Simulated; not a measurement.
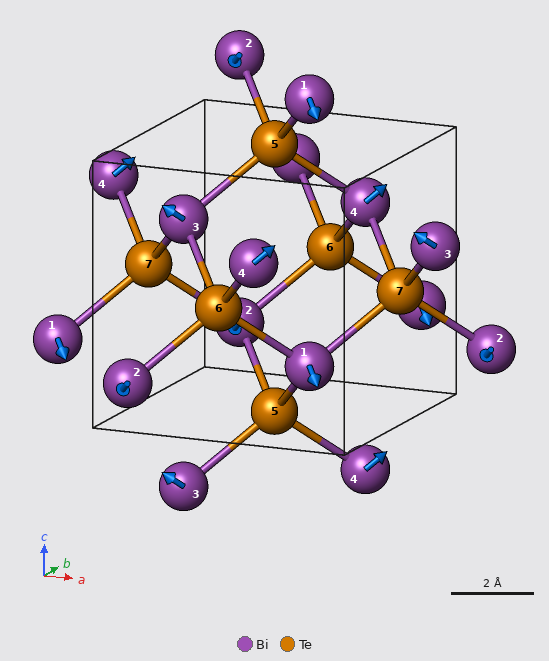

This is a relaxation of a crystal of Bi4Te3 (built on the random type) (coarse preliminary run). The starting structure is drawn; blue arrows show the displacements (the part carried along by the change of the cell is left out), at their true length.

Style: ball-and-stick. Shown: the cell of the calculation, slightly off an axis.

Case: random cell with space group P-43m (No. 215).

Computed with an electronic-structure code, DFT PBE, scalar-relativistic, plane waves, PAW. (plane-wave cutoff 420 eV; k-point mesh 4 × 4 × 4; occupations gaussian; smearing width 0.1 eV; no spin polarisation; cell and atoms relaxed; force threshold 0.04 eV/Å; at most 70 steps)

Q: Atoms of which element are displaced furthest, and by how much?

A: Bismuth: up to 0.71 Å, against 0.00 Å for tellurium.

Q: Describe the change and its energy.

A: The energy falls by 375 meV per atom in 5 accepted moves (6 points after the start). Largest force component: 0.66 eV/Å at the start, 0.037 eV/Å at the end. Pressure: 4.82 GPa at the start and −0.11 GPa at the end. At 1 point the geometry stayed and the basis and grid were re-selected for the new cell (energy shift of 0.5 meV per atom at most each time). The largest moves relative to the cell, 0.71 Å, are those of Bi1, Bi2, Bi3 and Bi4. Bi4 goes along [1 1 1]. Te stays in place. Cell: a = b = c 6.723 → 6.528 Å (−2.9 %). Volume −8.4 %. Near-neighbour distances that change, for instance: Bi1–Te5 2.911 → 3.135 Å. Among the angles between lasting bonds that change: Bi1–Te5–Bi2 109.5° → 134.1°, Te5–Bi4–Te6 109.5° → 94.8°, Bi1–Te5–Bi3 109.5° → 98.7°. The space group stays P-43m (No. 215).

Cost: the PBE cell relaxation behind this (7 atoms in its input) took 55 s of wall time on one thread of Intel Xeon 6975P-C (Granite Rapids), with a peak memory of 0.57 GiB. Command: `dft run input.yaml --threads 1 --pin off --max-ram 2560MiB --backend cpu --events-out ev --progress --plain --runs-dir out`. The host was shared, and the program was a development build.
